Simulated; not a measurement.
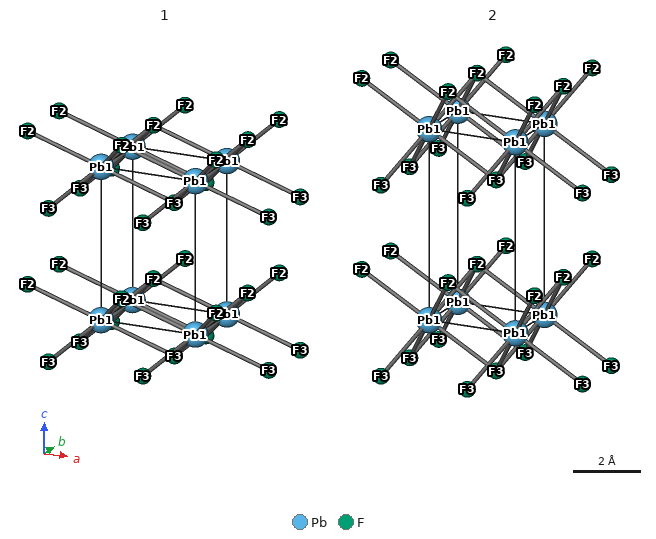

Two geometries of crystalline PbF2 (built on the CdI2 type), drawn at one scale. One is the start of a relaxation, the other its converged end. Style: ball-and-stick. Shown: the cell of the calculation, from a free direction.

These are results of an electronic-structure code, DFT PBEsol, scalar-relativistic, plane waves, PAW, not measurements. Set-up: plane-wave cutoff 420 eV; k-point mesh 12 × 12 × 6; occupations gaussian; smearing width 0.05 eV; no spin polarisation; cell and atoms relaxed; force threshold 0.01 eV/Å; at most 60 steps.

Which one is relaxed?

Structure 1 is the relaxed one. The largest moves relative to the cell, 0.17 Å, are those of F2 and F3. F2 goes along −c. Pb stays in place. The drawn cell changes as follows: a = b 3.583 → 3.914 Å (+9.2 %), c 5.780 → 4.641 Å (−19.7 %); the volume changes by −4.2 %. Among the contacts that change: Pb1–F2 2.530 → 2.470 Å. Among the angles between lasting bonds that change: F2–Pb1–F2 90.2° → 104.8°, Pb1–F2–Pb1 90.2° → 104.8°, F2–Pb1–F3 89.8° → 75.2°. The space group stays P-3m1 (No. 164). Over 28 accepted moves (43 points after the start) the energy falls by 177 meV per atom. Largest force component: 1.2 eV/Å at the start, 0.0015 eV/Å at the end. Pressure: −2.35 GPa at the start and −0.01 GPa at the end. At 15 points the geometry stayed and the basis and grid were re-selected for the new cell (energy shift of 14.2 meV per atom at most each time).

Limits of the set-up: without a dispersion correction the spacing of layers or molecules that only dispersion holds together is unreliable.

Run time: the PBEsol cell relaxation behind this (3 atoms in its input) took 75 s of wall time on 4 threads of Arm Neoverse V2, with a peak memory of 0.44 GiB. The command was `dft run input.yaml --threads 4 --pin off --max-ram 8192MiB --backend cpu --events-out ev --progress --plain --runs-dir out`. The host was shared, so the time is rough. The program was a development build.
